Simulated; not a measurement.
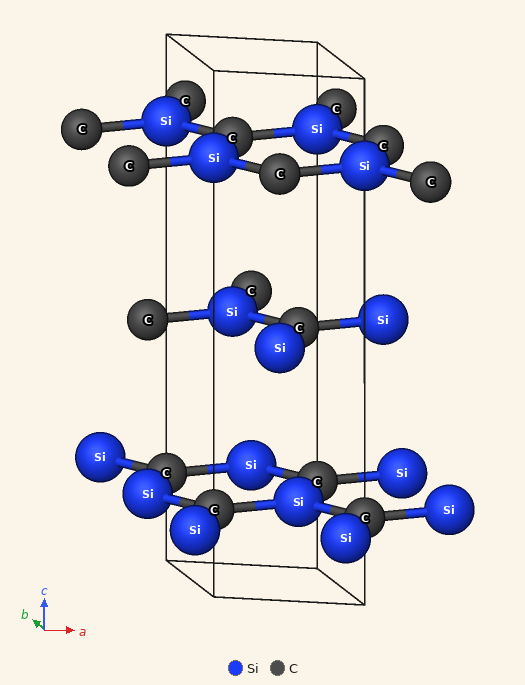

Shown here is a ball-and-stick view of the crystal, taken slightly off an axis. One conventional unit cell is framed, with atoms on its boundary repeated. Periodic images bonded to atoms of the box are shown as well. Cell: a = 3.10 Å, b = 3.10 Å, c = 10.91 Å, α = 90.00°, β = 90.00°, γ = 120.00°.

It derives from a structure type filled with these elements by a generator (whether the compound takes this form wasn't checked). Earlier steps of the study may have refined or changed the cell and positions. It was run through an electronic-structure code as a DFT input.

Question: Notes on the structure:

Answer: Chemical formula SiC. Its lattice is rhombohedral (trigonal R), its space group R3m (No. 160). Cell content: 3 Si, 3 C, that is 3 formula units. Around each Si lie three C in a trigonal planar arrangement at about 1.8 Å. The neighbours of C are three Si in a trigonal planar arrangement at about 1.8 Å. The contacts within bonding distance build SiC layers parallel to (001).

The calculation used DFT PBE, scalar-relativistic, plane waves, PAW, with plane-wave cutoff 420 eV, k-points about 0.20 Å⁻¹ apart, Gaussian smearing of 0.02 eV, no spin polarisation.

Question: What does the calculation say: metal or gapped?

Answer: A semiconductor at this level, with a gap of 1.76 eV, indirect.

Question: What charge does Bader's analysis assign to each element?

Answer: Si +2.67 e; C -2.67 e.

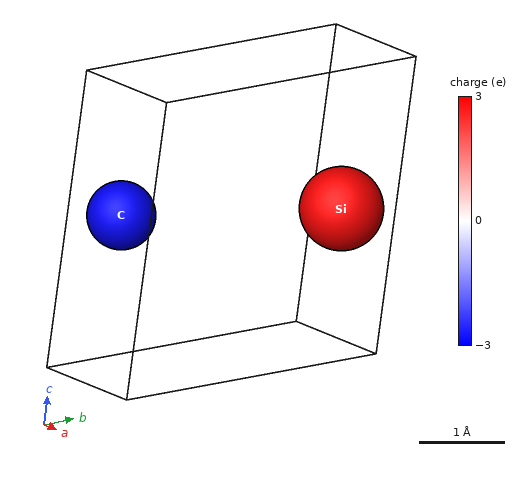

The atoms coloured by those charges. The run's cell of 2 atoms is drawn in a reduced setting, so axes and origin can differ from the first picture.

Question: Does this geometry sit at a stationary point of the energy?

Answer: Yes. All forces vanish to within 0.01 eV/Å. The pressure is 0.0 GPa, close to zero.

Run time: the PBE single point behind this (2 atoms in its input) needed 36 s of wall time on one thread of Arm Neoverse V2, with a peak memory of 0.36 GiB. The command was `dft run input.yaml --threads 1 --pin off --max-ram 2560MiB --backend cpu --events-out ev --progress --plain --runs-dir out`. The host was shared with other jobs. The program was a development build.
